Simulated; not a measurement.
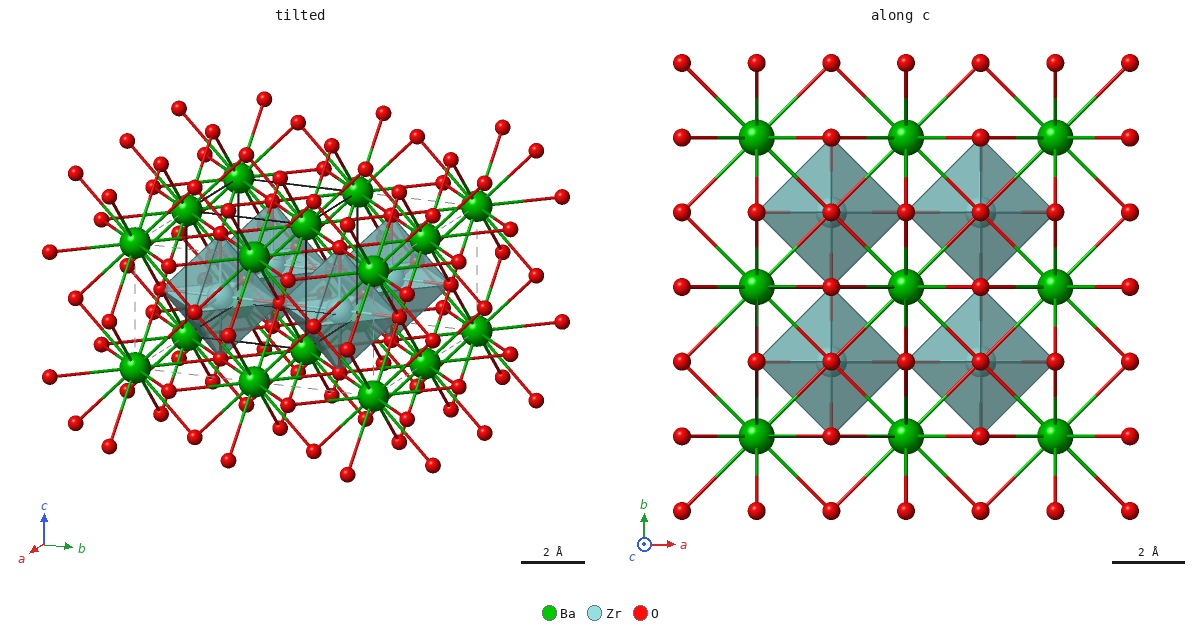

Shown here is a polyhedral view of the crystal, taken slightly off an axis and along the c axis. Shown are 2×2×1 repeats of the conventional unit cell, one of them outlined in solid lines. Some neighbours outside the box are added.

BaZrO3, space group Pm-3m (No. 221), a = 4.18 Å, b = 4.18 Å, c = 4.18 Å, α = 90.00°, β = 90.00°, γ = 90.00°.

Computed with DFT PBE, scalar-relativistic, plane waves, PAW. Settings: a basis cut at 420 eV, k-point mesh 8×8×8, Gaussian smearing of 0.05 eV, no spin polarisation.

> What does the calculation say: metal or gapped?

An insulator at this level, with a gap of 3.26 eV on the k-mesh (the true edges may lie between mesh points, so the gap can be somewhat smaller).

> Give the pressure and its sign.

The computed pressure is 5.2 GPa (compressed: it would expand).

The initial geometry was a structure type known for this compound. Earlier steps of the study, as a rule a relaxation of our own, may have changed the cell and positions, so they can lie some per cent off the listed ones. It went into a calculation with the program.

At this level of theory the run's own cell isn't at rest (compressed, at 5 GPa), so its distances can differ from those at equilibrium, the more so the softer the solid.

Cost: the PBE single point behind this (5 atoms in its input) took 1.4 s of wall time on 8 threads of Arm Neoverse V1, with a peak memory of 0.48 GiB. Command: `dft run input.yaml --threads 8 --pin off --max-ram 15360MiB --backend cpu --events-out ev --progress --plain --runs-dir out`. The host was shared, so the time is rough. The program was a development build.
